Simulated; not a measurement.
**A series of single points on CuO**

System: CuO (4 atoms in the cell).
Method: Kohn-Sham DFT of a periodic cell, PBEsol, built-in PAW, no spin polarisation.

The 6 runs differ only in the geometry, by an even scaling of the cell at fixed fractional positions. The structure was built on a prototype by a generator; it need not be a known phase.

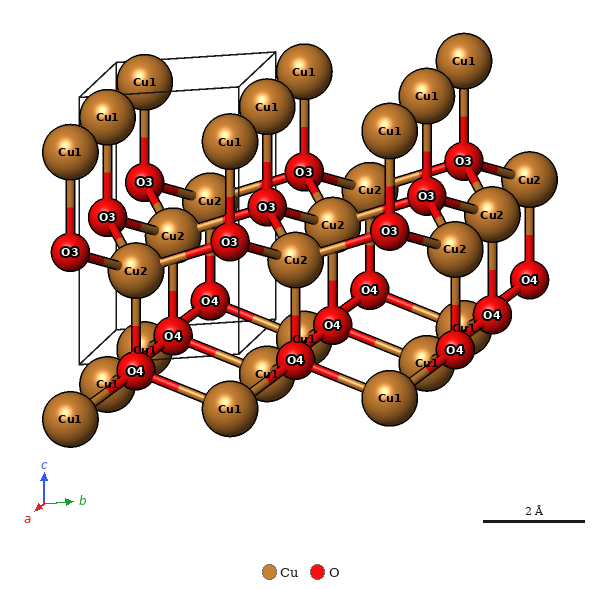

Figure 1. The structure of run 4 (ball-and-stick view of the cell of the calculation, repeated 3 × 3 × 1, seen slightly off an axis; atoms are numbered from 1 in the order of the input).

**Input of run 4**
```yaml
crystal:
  lattice:
    - [3.3098000608, 0.0, 0.0]
    - [-1.6549000254, 2.8663709294, 0.0]
    - [0.0, 0.0, 5.4206883156]
  atoms:
    - { symbol: Cu, position: [0.6666666667, 0.3333333333, 0.0] }
    - { symbol: Cu, position: [0.3333333333, 0.6666666667, 0.5] }
    - { symbol: O, position: [0.6666666667, 0.3333333333, 0.6252] }
    - { symbol: O, position: [0.3333333333, 0.6666666667, 0.1252] }
hamiltonian:
  xc: pbesol
  pseudopotentials: { kind: paw }
kpoints:
  mp_grid: { grid: [9, 9, 5] }
scf:
  occupations: { method: fermi_dirac, width: 0.05 }
output:
  forces: true
  stress: true
  eigenvalues: true
```

Command:
```bash
dft run input.yaml --threads 2 --pin off --max-ram 5632MiB --backend cpu --events-out ev --progress --plain --runs-dir out
```

Lattice vectors (Å) and fractional positions of run 4:
```
   3.309800    0.000000    0.000000
  -1.654900    2.866371    0.000000
   0.000000    0.000000    5.420688
Cu  0.666667  0.333333  0.000000
Cu  0.333333  0.666667  0.500000
O   0.666667  0.333333  0.625200
O   0.333333  0.666667  0.125200
```

Run 3 differs from it as follows:
```diff
-    - [3.3098000608, 0.0, 0.0]
-    - [-1.6549000254, 2.8663709294, 0.0]
-    - [0.0, 0.0, 5.4206883156]
+    - [3.28802443, 0.0, 0.0]
+    - [-1.64401221, 2.84751268, 0.0]
+    - [0.0, 0.0, 5.38502486]
```

**Results, with one run withheld**

| run | volume per atom (Å³) | free energy per atom, from the lowest run given (meV) | pressure (GPa) |
| --- | --- | --- | --- |
| 1 | 11.848 | 0.00 | −9.22 |
| 2 | 12.352 | 35.96 | −13.42 |
| 3 | 12.605 | ? | ? |
| 4 | 12.857 | 83.46 | −16.64 |
| 5 | 13.109 | 110.73 | −17.96 |
| 6 | 13.361 | 139.88 | −19.10 |

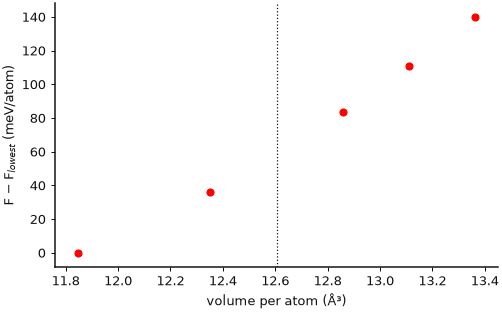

Figure 2. Free energy per atom of the runs given; the dotted line marks run 3.

Estimate the energy of run 3 from the others.

A cubic polynomial in V^(−2/3) (the Birch–Murnaghan form), fitted to the 5 runs given, misses them by at most 0.03 meV per atom. With x = V^(−2/3) − 0.18385 Å⁻², it reads F = 66.211 − 10089 x + 2.7316e+05 x² + 2.5518e+05 x³ (meV per atom). At run 3 it gives 58.50 meV per atom, and the run itself gives 58.43. The slope of the fit gives a pressure −dF/dV of −15.12 GPa there, and the run prints −15.14 GPa. The fit has no minimum inside this range.

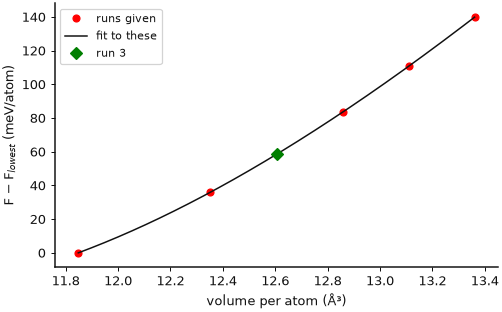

Figure 3. The fit and the withheld run.

**Output, shortened to warnings, some set-up lines, iterations and results (run 3)**
```
Basis set: ecut = 420 eV, 989 PW (Γ), exchange–correlation on 48×48×72 points (8 copies of the dense FFT grid, shifted against one another)
Symmetry: 12 space group operations
k-points: 36 of 405 (time reversal used)
Initial density: superposition of atomic densities (neutral atoms: chi_scale 0, normalization atom), corrected by the library's trained network
[...]
SCF iter   1: F=—  HF=-14295.561435 eV  |F-HF|=—  |Δ(HF+E_count)|=         —  Δρ=1.79e-2  dr2=9.17e-2  ethr=1.77e-3  ⟨swp⟩=5.7  Hψ=3993  notcnv=0
SCF iter   2: F=—  HF=-14295.560509 eV  |F-HF|=—  |Δ(HF+E_count)|=   9.26e-4  Δρ=1.66e-2  dr2=6.55e-2  ethr=1.83e-4  ⟨swp⟩=2.1  Hψ=2413  notcnv=0
SCF iter   3: F=—  HF=-14295.534777 eV  |F-HF|=—  |Δ(HF+E_count)|=   2.57e-2  Δρ=2.76e-3  dr2=3.01e-3  ethr=1.31e-4  ⟨swp⟩=2.3  Hψ=2053  notcnv=0
SCF iter   4: F=—  HF=-14295.534997 eV  |F-HF|=—  |Δ(HF+E_count)|=   2.19e-4  Δρ=2.57e-3  dr2=2.53e-3  ethr=6.03e-6  ⟨swp⟩=1.0  Hψ=1096  notcnv=0
SCF iter   5: F=—  HF=-14295.534677 eV  |F-HF|=—  |Δ(HF+E_count)|=   3.20e-4  Δρ=1.26e-3  dr2=5.96e-4  ethr=5.06e-6  ⟨swp⟩=1.0  Hψ=1080  notcnv=0
SCF iter   6: F=—  HF=-14295.534607 eV  |F-HF|=—  |Δ(HF+E_count)|=   6.94e-5  Δρ=5.31e-4  dr2=1.02e-4  ethr=1.19e-6  ⟨swp⟩=1.0  Hψ=1080  notcnv=0
SCF iter   7: F=—  HF=-14295.534604 eV  |F-HF|=—  |Δ(HF+E_count)|=   3.41e-6  Δρ=5.76e-5  dr2=6.80e-7  ethr=2.03e-7  ⟨swp⟩=2.2  Hψ=1590  notcnv=0
SCF iter   8: F=—  HF=-14295.534681 eV  |F-HF|=—  |Δ(HF+E_count)|=   7.73e-5  Δρ=1.21e-5  dr2=3.77e-8  ethr=2.00e-10  ⟨swp⟩=5.1  Hψ=4418  notcnv=0
SCF iter   9: F=-14295.534681 eV  HF=-14295.534681 eV  |F-HF|=7.24e-10  |Δ(HF+E_count)|=   3.45e-9  Δρ=1.50e-6  dr2=3.26e-10  ethr=7.55e-11  ⟨swp⟩=2.2  Hψ=3326  notcnv=0
SCF 1 converged in 9 iterations: F = -14295.534681 eV  dr2 = 3.26e-10
SCF converged after 9 iterations
Free energy (F): -14295.534681 eV
Harris-Foulkes:  -14295.534681 eV  (|F-HF|=7.24e-10)
Internal energy: -14295.483964 eV  (E = F + TS)
E sigma→0 (E₀):  -14295.509322 eV
Entropy (-TS):   -0.050717 eV (-12.679 meV/atom)
Fermi energy:    8.167426 eV
--- Per-component energies (eV) ---
  E_band       = -1014.686370
  E_kinetic    = 933.113830
  E_local      = -10643.628790  (includes V_loc(G=0)·N_el)
  E_nonlocal   = 885.056752
  E_hartree    = 4593.947930
  E_xc         = -316.690018
  E_vxc        = -408.399540  (∫ρ·V_xc dr)
  E_paw        = -3556.528403  (= ΣΔE_a)
  E_vpaw       = -968.729689  (= ΣTr[D̂ρ^β])
  E_aug_tail   = 0.005457  (compensation charges beyond the density's cutoff)
  E_ewald      = -6191.243701
  E_core_change = 0.482980  (= ΣΔE_core)
  E_smearing   = -0.050717  (= −TS)
  E_closure    = -0.000000  (closes the sum)
  Σ components = -14295.534681   (vs F -14295.534681, Δ=0.00e0)
--- Forces (eV/Å), atoms counted from 1 ---
  atom   1  Cu     0.00000000    -0.00000000    -0.07093826
  atom   2  Cu     0.00000000     0.00000000    -0.07093826
  atom   3  O      0.00000000     0.00000000     0.07094368
  atom   4  O      0.00000000    -0.00000000     0.07094368
  max |Σ_I F_I| component: 1.08e-5 eV/Å
--- Stress (GPa, compression-positive) ---
      -15.597451       0.000000      -0.000000
        0.000000     -15.597451       0.000000
       -0.000000       0.000000     -14.229590
  P = ⅓ Tr σ = -15.1415 GPa (-151.415 kbar)
```

Notes: The run has no spin polarisation, so a magnetic state may lie lower.

Time and hardware: 6 timed runs behind this (PBEsol single point; inputs of 4 atoms) needed 1.9 to 2.4 s of wall time each (median 2.3 s), on 2 threads of Arm Neoverse V2. The hosts were shared, so the times are rough. The program was a development build.
